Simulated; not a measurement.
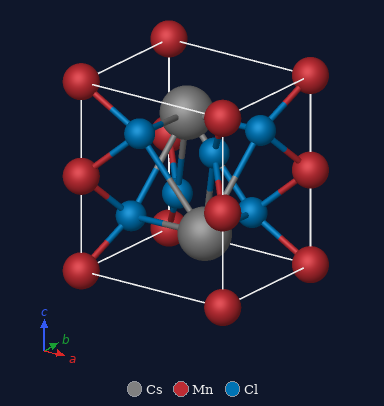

A ball-and-stick rendering, viewed slightly off an axis. The wireframe shows the simulation cell.

```yaml
crystal:
  lattice:
    - [7.24633, 0.00000, 0.00000]
    - [-3.62316, 6.27551, 0.00000]
    - [0.00000, 0.00000, 6.04800]
  atoms:
    - { symbol: Cs, position: [0.33330, 0.66670, 0.75000] }
    - { symbol: Cs, position: [0.66660, 0.33330, 0.25000] }
    - { symbol: Mn, position: [0.00000, 0.00000, 0.00000] }
    - { symbol: Mn, position: [0.00000, 0.00000, 0.50000] }
    - { symbol: Cl, position: [0.15752, 0.31504, 0.25000] }
    - { symbol: Cl, position: [0.84248, 0.15752, 0.75000] }
    - { symbol: Cl, position: [0.68496, 0.84248, 0.25000] }
    - { symbol: Cl, position: [0.84248, 0.68496, 0.75000] }
    - { symbol: Cl, position: [0.15752, 0.84248, 0.25000] }
    - { symbol: Cl, position: [0.31504, 0.15752, 0.75000] }
```

Theory: DFT, PAW plane waves, PBE. Numerical settings: a kinetic-energy cutoff of 420 eV, a 4×4×4 grid in reciprocal space, Fermi-Dirac smearing of 0.021 eV, collinear spins. The state is antiferromagnetic.

Q: State the Bader charges by element.

A: Cs +0.87 e; Mn +1.31 e; Cl -0.73 e. The transfer is large, as in an ionic solid.

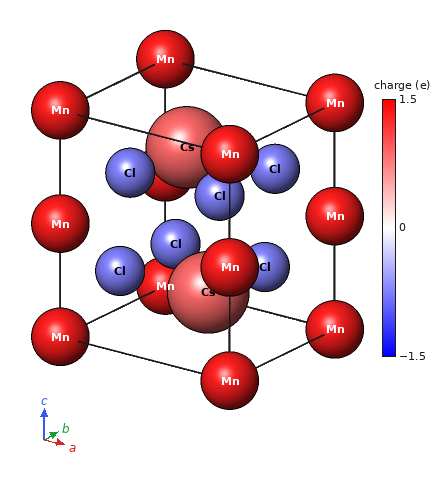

The atoms coloured by those charges.

This is a generated cell, made by putting these elements into a known structure type (the compound may or may not exist in this form), not relaxed. A calculation with the program used it as input.

The run behind this (10 atoms in its input) took 1.8 min of wall time on 2 threads (processor not recorded). The program was a development build.
